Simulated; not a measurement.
## Geometry relaxation, with input and output: GeSi (part 2 of 2)

GeSi (Pmmm, 2 atoms in the cell); DFT PBE, scalar-relativistic, plane waves, PAW, no spin polarisation; cutoff 420 eV, 20×16×14 k-mesh, Gaussian smearing of 0.1 eV. The structure was made by a generator, so it may or may not be a known phase.

Geometry of the input (Å; fractional positions):
```
2.6503  0.0000  0.0000
0.0000  3.6105  0.0000
0.0000  0.0000  3.7450
Si 0.0000  0.5000  0.0000
Ge 0.0000  0.0000  0.5000
```

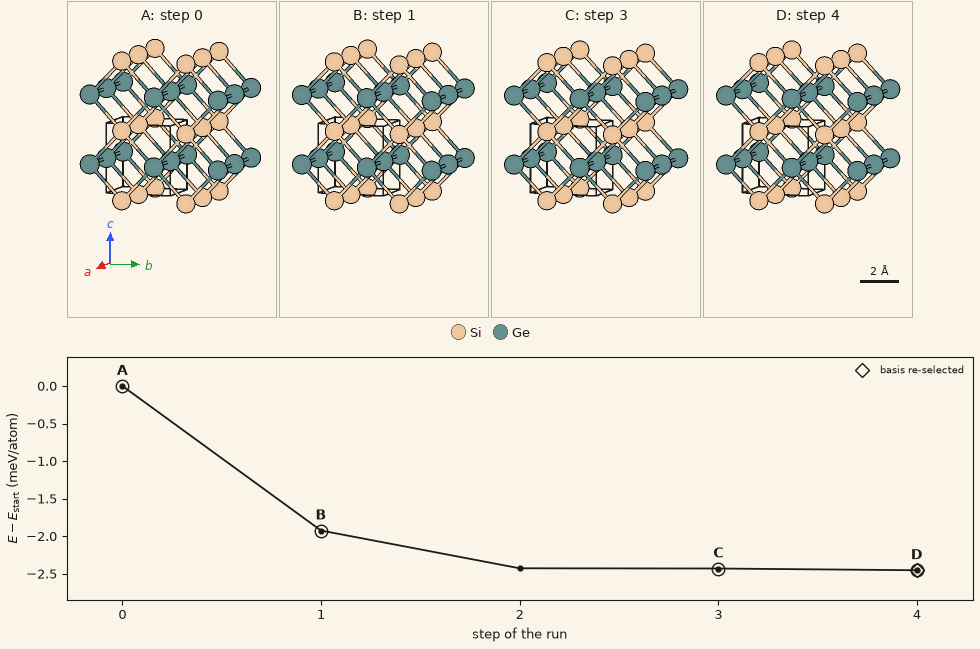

**Figure 1.** Frames of the relaxation (ball-and-stick view of the cell of the calculation, repeated 2 × 2 × 2, seen slightly off an axis) above the curves, on which the letters mark them (the first geometry is step 0 here and step 1 in the log).

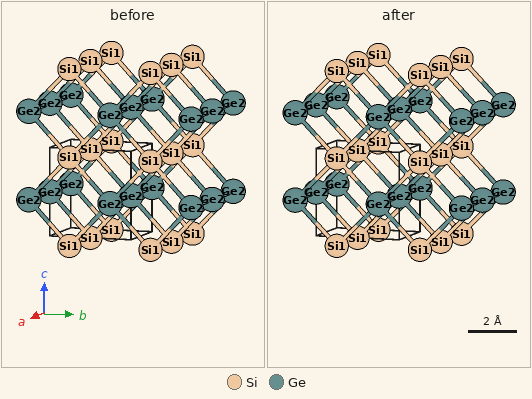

**Figure 2.** Before (left) and after (right) the relaxation, at one scale (ball-and-stick view of the cell of the calculation, repeated 2 × 2 × 2, seen slightly off an axis). Over 3 geometry steps the energy falls by 2.4 meV per atom. All forces vanish by symmetry, so only the cell relaxes. The pressure goes from 0.23 to −0.02 GPa. No atom moves by more than 0.005 Å relative to the cell. The drawn cell changes as follows: a 2.650 → 2.626 Å (−0.9 %), b 3.610 → 3.699 Å (+2.5 %), c 3.745 → 3.701 Å (−1.2 %); the volume changes by +0.3 %. Among the contacts that change: Ge2–Ge2 2.650 → 2.626 Å, Si1–Ge2 2.601 → 2.617 Å. Among the angles that change: Si1–Ge2–Si1 87.9° → 90.0°, Ge2–Si1–Ge2 92.1° → 90.0°, Si1–Ge2–Si1 92.1° → 90.0°. The space group (tolerance 0.01 Å) goes from Pmmm (No. 47) to P4/mmm (No. 123). A last SCF at the same geometry on a re-selected plane-wave basis shifts the energy by next to nothing (0.0 meV per atom). (Atoms are counted from 1 in the order of the input.)

```
basis re-selected at this cell: Δ(F+E_penalty+E_count) = -4.610e-5 eV, ΔP = +0.002 GPa vs the last step (what re-selecting the basis moved, of the pressure what is left beyond the Pulay correction that the steps carried, after the strain that the cell walked since its last selection, with what the two solves' SCF thresholds leave and, on support functions, any second-order correction that the steps lacked; it is no measure of the basis error at this ecutwfc). The dense FFT grid was sized anew with the basis: this SCF ran on 18×25×25 points, the steps before it on 18×25×27, so part of this shift can come from that change (see relax.cell in the input reference). This SCF's stress stands 4.17e-2 GPa from its target on what of the cell is left free (relax.cell.stress_tol is 5.00e-2 GPa) and its largest allowed force component is 4.93e-32 eV/Å (relax.f_tol is 1.00e-2 eV/Å): within both
SCF converged after 6 iterations
Free energy (F): -4930.114011 eV
Harris-Foulkes:  -4930.114011 eV  (|F-HF|=3.64e-12)
Internal energy: -4930.109439 eV  (E = F + TS)
E sigma→0 (E₀):  -4930.111725 eV
Entropy (-TS):   -0.004572 eV (-2.286 meV/atom)
Fermi energy:    9.521636 eV
--- Per-component energies (eV) ---
  E_band       = -114.683098
  E_kinetic    = 150.414440
  E_local      = -2504.754252  (includes V_loc(G=0)·N_el)
  E_nonlocal   = 442.647086
  E_hartree    = 1110.267092
  E_xc         = -130.832159
  E_vxc        = -111.432606  (∫ρ·V_xc dr)
  E_paw        = -2530.592333  (= ΣΔE_a)
  E_vpaw       = -312.092292  (= ΣTr[D̂ρ^β])
  E_aug_tail   = 0.000320  (compensation charges beyond the density's cutoff)
  E_ewald      = -1467.259632
  E_smearing   = -0.004572  (= −TS)
  E_closure    = -0.000000  (closes the sum)
  Σ components = -4930.114011   (vs F -4930.114011, Δ=0.00e0)
--- Forces (eV/Å), atoms counted from 1 ---
  atom   1  Si     0.00000000     0.00000000     0.00000000
  atom   2  Ge     0.00000000     0.00000000     0.00000000
  max |Σ_I F_I| component: 2.96e-31 eV/Å
--- Stress (GPa, compression-positive) ---
       -0.016856       0.000000       0.000000
        0.000000      -0.010797       0.000000
        0.000000       0.000000      -0.041743
  P = ⅓ Tr σ = -0.0231 GPa (-0.231 kbar)
--- Band table (eV; the first three rows and the last of 792) ---
  k-point 0: bands = ["-15.0864", "-14.9219", "-14.9132", "-14.8635", "-14.8635", "-3.4731", "5.3093", "6.8117", "6.8205", "11.9294", "16.4962", "16.6520", "16.6550"]
  k-point 1: bands = ["-15.0862", "-14.9222", "-14.9126", "-14.8636", "-14.8635", "-3.4201", "4.7774", "6.8765", "7.2114", "12.2098", "15.8287", "16.1633", "16.5442"]
  k-point 2: bands = ["-15.0856", "-14.9230", "-14.9111", "-14.8639", "-14.8635", "-3.2612", "3.8105", "7.0444", "7.8224", "13.0072", "14.6004", "15.2617", "16.6876"]
  k-point 791: bands = ["-14.9684", "-14.9683", "-14.9220", "-14.8804", "-14.8094", "4.5946", "5.8551", "6.7705", "6.7708", "6.8053", "6.8407", "11.9028", "11.9035"]
--- Relaxed structure (4 steps of the walk, 4 accepted, 1 SCFs on fresh bases) ---
  F+E_penalty+E_count = -4930.11401125 eV   max|allowed force component| = 4.930e-32 eV/Å   (the final SCF, on the basis selected at the relaxed cell)
  cell:  # Å, volume = 35.9526 Å³
    - [2.625614007350309, 0.0, 0.0]
    - [0.0, 3.6994721578793333, 0.0]
    - [0.0, 0.0, 3.7013506896306145]
  atoms:
    - { symbol: Si, position: [0.0, 0.5, 0.0] }
    - { symbol: Ge, position: [0.0, 0.0, 0.49999999999999994] }
```

Trajectory as extended XYZ (Å, eV, eV/Å), 5 frames, from step=1 to step=5:
```
2
Lattice="2.6503 0.0000 0.0000 0.0000 3.6105 0.0000 0.0000 0.0000 3.7450" Properties=species:S:1:pos:R:3:forces:R:3 step=1 energy=-4930.10911 pressure_GPa=0.23
Si    0.0000    1.8052    0.0000    0.0000   0.0000   0.0000
Ge    0.0000    0.0000    1.8725    0.0000   0.0000   0.0000
2
Lattice="2.6368 0.0000 0.0000 0.0000 3.6571 0.0000 0.0000 0.0000 3.7246" Properties=species:S:1:pos:R:3:forces:R:3 step=2 energy=-4930.11295 pressure_GPa=0.05
Si    0.0000    1.8286    0.0000    0.0000   0.0000   0.0000
Ge    0.0000    0.0000    1.8623    0.0000   0.0000   0.0000
2
Lattice="2.6250 0.0000 0.0000 0.0000 3.6948 0.0000 0.0000 0.0000 3.7035" Properties=species:S:1:pos:R:3:forces:R:3 step=3 energy=-4930.11396 pressure_GPa=0.05
Si    0.0000    1.8474    0.0000    0.0000   0.0000   0.0000
Ge    0.0000    0.0000    1.8518    0.0000   0.0000   0.0000
2
Lattice="2.6256 0.0000 0.0000 0.0000 3.6995 0.0000 0.0000 0.0000 3.7014" Properties=species:S:1:pos:R:3:forces:R:3 step=4 energy=-4930.11396 pressure_GPa=-0.03
Si    0.0000    1.8497    0.0000    0.0000   0.0000   0.0000
Ge    0.0000    0.0000    1.8507    0.0000   0.0000   0.0000
2
Lattice="2.6256 0.0000 0.0000 0.0000 3.6995 0.0000 0.0000 0.0000 3.7014" Properties=species:S:1:pos:R:3:forces:R:3 step=5 energy=-4930.11401 pressure_GPa=-0.02
Si    0.0000    1.8497    0.0000    0.0000   0.0000   0.0000
Ge    0.0000    0.0000    1.8507    0.0000   0.0000   0.0000
```

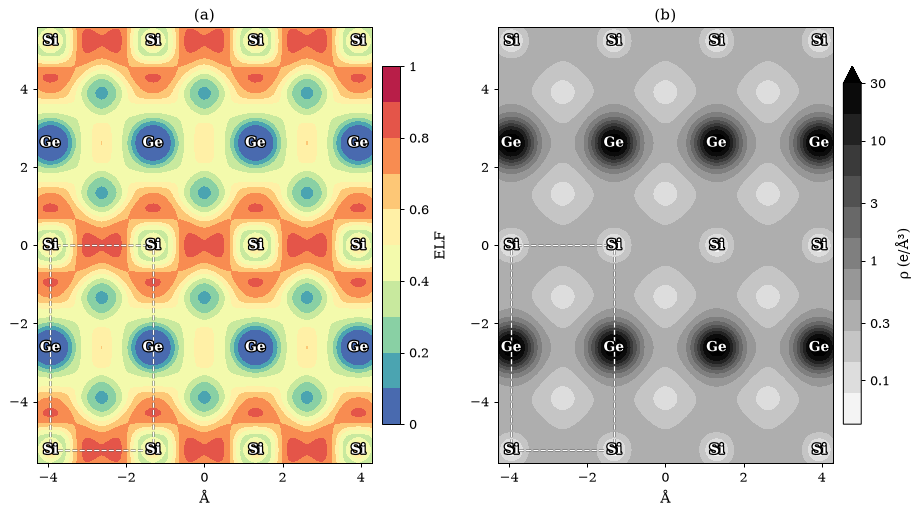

**Figure 3.** (a) ELF; (b) valence pseudo-density on the (110) plane of the conventional cell. Si–Ge (2.62 Å): ρ is about 0.35 e/Å³ halfway; the ELF is about 0.70 at the midpoint. Ge–Ge (2.63 Å): ρ at the midpoint is about 0.37 e/Å³; the ELF peaks at about 0.60 between the atoms. Away from the nuclei the density in this plane falls to 0.12 e/Å³ at its lowest. Core electrons are frozen (PAW), so the fields are smoothed inside the atomic spheres.

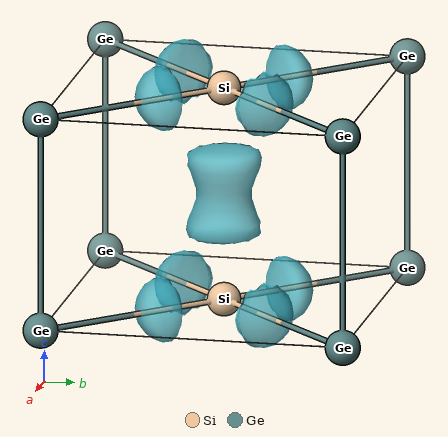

**Figure 4.** Isosurface of the electron localisation function at 0.75 (cyan), seen slightly off an axis. Core shells and regions of very low density are left out. Sticks mark near contacts. The outline is the cell set on symmetry axes. Values along the shortest contacts: Si–Ge (2.62 Å): the ELF is about 0.70 at the midpoint. Ge–Ge (2.63 Å): the ELF peaks at about 0.60 between the atoms.

Key numbers:

| quantity | value |
| --- | --- |
| outcome | converged |
| space group (tolerance 0.01 Å) | Pmmm (47) → P4/mmm (123) |
| electrons treated | 18 |
| free energy | −4930.1140 eV |
| Fermi energy | 9.522 eV |
| gap on the k-point mesh | none (metallic) |
| pressure | −0.02 GPa |
| final volume | 35.95 Å³ |
| largest force (length of the vector) at the end | under 0.001 eV/Å |
| final cell | a = 2.626 Å, b = 3.699 Å, c = 3.701 Å, α = 90.00°, β = 90.00°, γ = 90.00° |
| wall time | 2.1 min |
| peak memory | 0.64 GiB |

Hardware used: one thread of Arm Neoverse V1. The host was shared with other jobs. The program was a development build.
